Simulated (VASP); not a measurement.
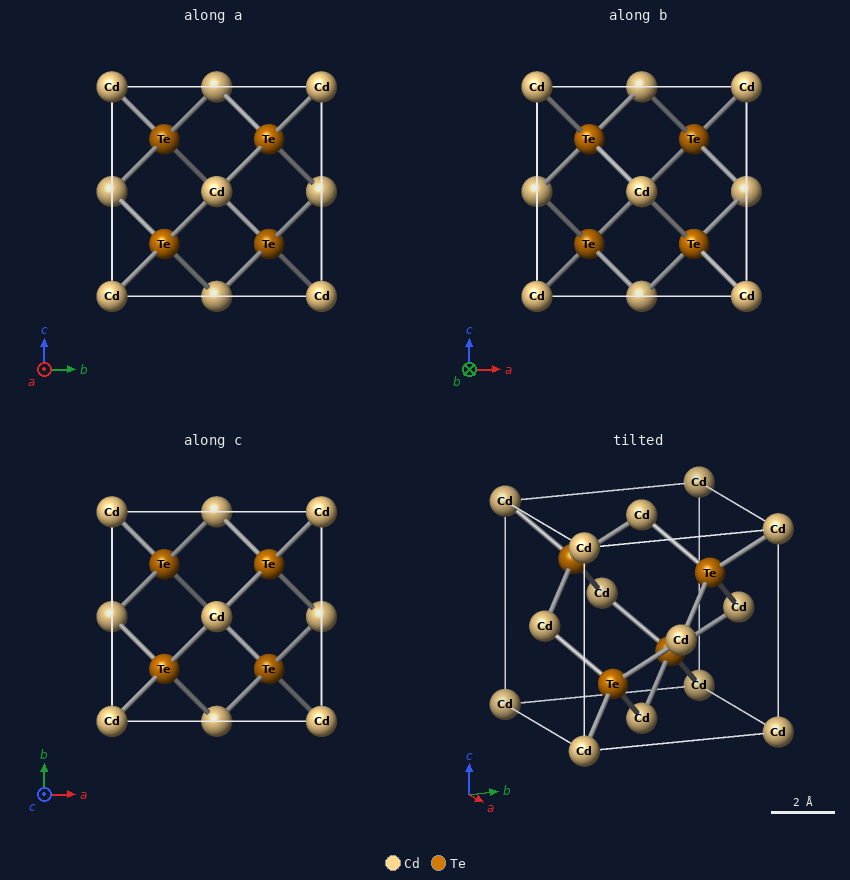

Ball-and-stick drawing of the structure, looking along the a axis, along the b axis, along the c axis and slightly off an axis. The frame is the conventional unit cell; atoms at its boundary are shown with their periodic copies.

Lattice parameters: a = 6.7567 Å, b = 6.7567 Å, c = 6.7567 Å, α = 90.000°, β = 90.000°, γ = 90.000°.

**From the views, write a CIF with its space group and independent sites.**

```cif
data_structure
_symmetry_space_group_name_H-M 'F -4 3 m'
_symmetry_Int_Tables_number 216
_cell_length_a 6.7567
_cell_length_b 6.7567
_cell_length_c 6.7567
_cell_angle_alpha 90.000
_cell_angle_beta 90.000
_cell_angle_gamma 90.000
_cell_volume 308.46
loop_
_atom_site_label
_atom_site_type_symbol
_atom_site_symmetry_multiplicity
_atom_site_Wyckoff_symbol
_atom_site_fract_x
_atom_site_fract_y
_atom_site_fract_z
_atom_site_occupancy
Cd1 Cd 4 a 0.0000 0.0000 0.0000 1
Te1 Te 4 d 0.2500 0.2500 0.7500 1
```

The cell started as a structure type filled with these elements by a generator (whether the compound takes this form wasn't checked). The cell was then strained or its atoms displaced on purpose. It was run through VASP as a DFT input.

The r2SCAN single point behind this (2 atoms in its input) took 74 s of wall time on one MPI rank of Intel Xeon Platinum 8488C. Launch command: `mpirun -np 1 vasp_std`. The host was shared with other jobs.
